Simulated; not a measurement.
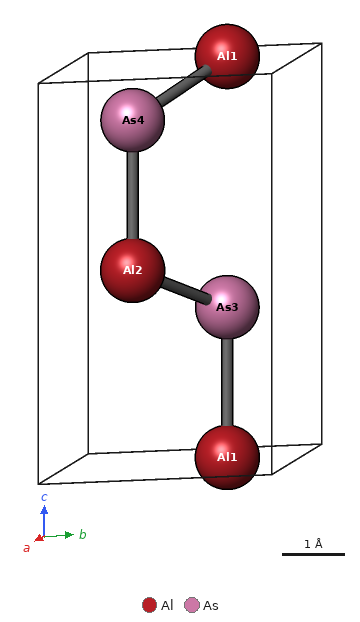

**Figure 1.** The structure (ball-and-stick view of the cell of the calculation, seen slightly off an axis; atoms are numbered from 1 in the order of the input). An atom can appear more than once, as a periodic image. Near neighbours in the periodic cell (some may lie outside the picture): Al has 4 As at 2.46 to 2.47 Å; As has 4 Al at 2.46 to 2.47 Å.

**AlAs: one change and its effect**

System: AlAs (4 atoms in the cell).
Method of run 1: DFT, PBEsol, plane waves, PAW, no spin polarisation.

The structure was built on a prototype by a generator. The geometry comes from this level: r2SCAN. Text and figures count atoms from 1; the logs count them from 0 in places.

### The input, run 1
```yaml
crystal:
  lattice:
    - [4.0069800254, 0.0, 0.0]
    - [-2.0034900127, 3.4701464945, 0.0]
    - [0.0, 0.0, 6.5841379821]
  atoms:
    - { symbol: Al, position: [0.3333333333, 0.6666666667, 0.0002552169] }
    - { symbol: Al, position: [0.6666666667, 0.3333333333, 0.5002552169] }
    - { symbol: As, position: [0.3333333333, 0.6666666667, 0.3747447831] }
    - { symbol: As, position: [0.6666666667, 0.3333333333, 0.8747447831] }
kpoints:
  mp_grid: { grid: [6, 6, 4] }
hamiltonian:
  xc: pbesol
scf:
  occupations: { method: fixed }
  n_extra_bands: 5
output:
  forces: true
  stress: true
  eigenvalues: true
```

Launched with:
```bash
dft run input.yaml --threads 4 --pin off --max-ram 3686MiB --backend cpu --events-out ev --progress --plain --runs-dir out
```

Hardware: 4 threads of Arm Neoverse N1, 112 GiB of memory available, shared host.

### Output, shortened to warnings, some set-up lines, iterations and results (run 1)
```
Basis set: ecut = 420 eV, 1787 PW (Γ), exchange–correlation on 54×54×90 points (8 copies of the dense FFT grid, shifted against one another)
Symmetry: 12 space group operations
k-points: 21 of 144 (time reversal used)
Initial density: superposition of atomic densities (neutral atoms: chi_scale 0, normalization atom), corrected by the library's trained network
[...]
SCF iter   1: F=—  HF=-10676.858848 eV  |F-HF|=—  |Δ(HF+E_count)|=         —  Δρ=2.34e-3  dr2=8.51e-3  ethr=1.77e-3  ⟨swp⟩=5.0  Hψ=1947  notcnv=0  defer=57
SCF iter   2: F=—  HF=-10676.856418 eV  |F-HF|=—  |Δ(HF+E_count)|=   2.43e-3  Δρ=1.37e-3  dr2=2.82e-3  ethr=2.36e-5  ⟨swp⟩=2.9  Hψ=1051  notcnv=0  defer=61
SCF iter   3: F=—  HF=-10676.856068 eV  |F-HF|=—  |Δ(HF+E_count)|=   3.50e-4  Δρ=3.73e-4  dr2=2.53e-4  ethr=7.83e-6  ⟨swp⟩=3.0  Hψ=671  notcnv=0  defer=61
SCF iter   4: F=—  HF=-10676.856073 eV  |F-HF|=—  |Δ(HF+E_count)|=   4.40e-6  Δρ=1.12e-4  dr2=1.30e-5  ethr=7.02e-7  ⟨swp⟩=3.0  Hψ=853  notcnv=0  defer=60
SCF iter   5: F=—  HF=-10676.856075 eV  |F-HF|=—  |Δ(HF+E_count)|=   2.66e-6  Δρ=2.47e-5  dr2=6.01e-7  ethr=3.61e-8  ⟨swp⟩=2.0  Hψ=840  notcnv=0  defer=21
SCF iter   6: F=-10676.856075 eV  HF=-10676.856075 eV  |F-HF|=1.17e-7  |Δ(HF+E_count)|=   2.41e-7  Δρ=7.07e-6  dr2=5.63e-8  ethr=2.78e-10  ⟨swp⟩=10.2  Hψ=2673  notcnv=0
SCF 1 converged in 6 iterations: F = -10676.856075 eV  dr2 = 5.63e-8
SCF converged after 6 iterations
Free energy (F): -10676.856075 eV
Harris-Foulkes:  -10676.856075 eV  (|F-HF|=1.17e-7)
Internal energy: -10676.856075 eV  (E = F + TS)
E sigma→0 (E₀):  -10676.856075 eV
Fermi energy:    6.274318 eV
--- Per-component energies (eV) ---
  E_band       = -540.096485
  E_kinetic    = 253.046143
  E_local      = -4250.241434  (includes V_loc(G=0)·N_el)
  E_nonlocal   = -1315.350945
  E_hartree    = 2267.878465
  E_xc         = -235.837195
  E_vxc        = -216.514123  (∫ρ·V_xc dr)
  E_paw        = -4496.502570  (= ΣΔE_a)
  E_vpaw       = 453.203919  (= ΣTr[D̂ρ^β])
  E_aug_tail   = 0.000011  (compensation charges beyond the density's cutoff)
  E_ewald      = -2901.819685
  E_core_change = 1.971135  (= ΣΔE_core)
  E_smearing   = -0.000000  (= −TS)
  E_closure    = -0.000000  (closes the sum)
  Σ components = -10676.856075   (vs F -10676.856075, Δ=0.00e0)
--- Forces (eV/Å), atoms counted from 1 ---
  atom   1  Al     0.00000000    -0.00000000    -0.00561643
  atom   2  Al     0.00000000     0.00000000    -0.00561643
  atom   3  As    -0.00000000    -0.00000000     0.00562736
  atom   4  As     0.00000000     0.00000000     0.00562736
  max |Σ_I F_I| component: 2.19e-5 eV/Å
--- Stress (GPa, compression-positive) ---
       -0.125957       0.000000       0.000000
       -0.000000      -0.125957       0.000000
        0.000000       0.000000      -0.206862
  P = ⅓ Tr σ = -0.1529 GPa (-1.529 kbar)
```

The input of run 2 differs as follows (lines with − go, lines with + come):
```diff
-  occupations: { method: fixed }
+  occupations: { method: fermi_dirac, width: 0.05 }
```

What does this change do to the results?

The energy doesn't change within 0.01 meV per atom. The number of SCF iterations is the same.

### Output, shortened to warnings, some set-up lines, iterations and results (run 2)
```
Basis set: ecut = 420 eV, 1787 PW (Γ), exchange–correlation on 54×54×90 points (8 copies of the dense FFT grid, shifted against one another)
Symmetry: 12 space group operations
k-points: 21 of 144 (time reversal used)
Initial density: superposition of atomic densities (neutral atoms: chi_scale 0, normalization atom), corrected by the library's trained network
[...]
SCF iter   1: F=—  HF=-10676.858832 eV  |F-HF|=—  |Δ(HF+E_count)|=         —  Δρ=2.34e-3  dr2=8.53e-3  ethr=1.77e-3  ⟨swp⟩=6.1  Hψ=2341  notcnv=0
SCF iter   2: F=—  HF=-10676.856420 eV  |F-HF|=—  |Δ(HF+E_count)|=   2.41e-3  Δρ=1.38e-3  dr2=2.82e-3  ethr=2.37e-5  ⟨swp⟩=2.1  Hψ=1030  notcnv=0
SCF iter   3: F=—  HF=-10676.856063 eV  |F-HF|=—  |Δ(HF+E_count)|=   3.57e-4  Δρ=3.65e-4  dr2=2.43e-4  ethr=7.83e-6  ⟨swp⟩=2.0  Hψ=639  notcnv=0  defer=1
SCF iter   4: F=—  HF=-10676.856073 eV  |F-HF|=—  |Δ(HF+E_count)|=   1.01e-5  Δρ=1.09e-4  dr2=1.18e-5  ethr=6.76e-7  ⟨swp⟩=3.0  Hψ=849  notcnv=0  defer=1
SCF iter   5: F=—  HF=-10676.856075 eV  |F-HF|=—  |Δ(HF+E_count)|=   2.07e-6  Δρ=2.49e-5  dr2=5.77e-7  ethr=3.27e-8  ⟨swp⟩=2.0  Hψ=849  notcnv=0  defer=1
SCF iter   6: F=-10676.856075 eV  HF=-10676.856075 eV  |F-HF|=1.39e-7  |Δ(HF+E_count)|=   3.87e-7  Δρ=7.63e-6  dr2=6.30e-8  ethr=2.78e-10  ⟨swp⟩=7.6  Hψ=2330  notcnv=0
SCF 1 converged in 6 iterations: F = -10676.856075 eV  dr2 = 6.30e-8
SCF converged after 6 iterations
Free energy (F): -10676.856075 eV
Harris-Foulkes:  -10676.856075 eV  (|F-HF|=1.39e-7)
Internal energy: -10676.856075 eV  (E = F + TS)
E sigma→0 (E₀):  -10676.856075 eV
Fermi energy:    7.090400 eV
--- Per-component energies (eV) ---
  E_band       = -540.095459
  E_kinetic    = 253.046148
  E_local      = -4250.240733  (includes V_loc(G=0)·N_el)
  E_nonlocal   = -1315.349721
  E_hartree    = 2267.877788
  E_xc         = -235.837164
  E_vxc        = -216.514093  (∫ρ·V_xc dr)
  E_paw        = -4496.503855  (= ΣΔE_a)
  E_vpaw       = 453.203062  (= ΣTr[D̂ρ^β])
  E_aug_tail   = 0.000011  (compensation charges beyond the density's cutoff)
  E_ewald      = -2901.819685
  E_core_change = 1.971135  (= ΣΔE_core)
  E_smearing   = -0.000000  (= −TS)
  E_closure    = -0.000000  (closes the sum)
  Σ components = -10676.856075   (vs F -10676.856075, Δ=0.00e0)
--- Forces (eV/Å), atoms counted from 1 ---
  atom   1  Al     0.00000000    -0.00000000    -0.00561697
  atom   2  Al     0.00000000     0.00000000    -0.00561697
  atom   3  As     0.00000000    -0.00000000     0.00562654
  atom   4  As     0.00000000     0.00000000     0.00562654
  max |Σ_I F_I| component: 1.91e-5 eV/Å
--- Stress (GPa, compression-positive) ---
       -0.125924       0.000000       0.000000
        0.000000      -0.125924       0.000000
        0.000000       0.000000      -0.206797
  P = ⅓ Tr σ = -0.1529 GPa (-1.529 kbar)
```

### The two runs side by side

| quantity | run 1 | run 2 |
| --- | --- | --- |
| outcome | converged | converged |
| free energy per atom (eV) | −2669.2140 | −2669.2140 |
| gap on the mesh (eV) | 1.66 | 1.66 |
| pressure (GPa) | −0.15 | −0.15 |
| largest force (eV/Å) | 0.006 | 0.006 |
| SCF iterations | 6 | 6 |
| irreducible k-points | 21 | 21 |
| plane waves at Γ | 1787 | 1787 |
| wall time (shared host) | 1.9 s | 1.9 s |
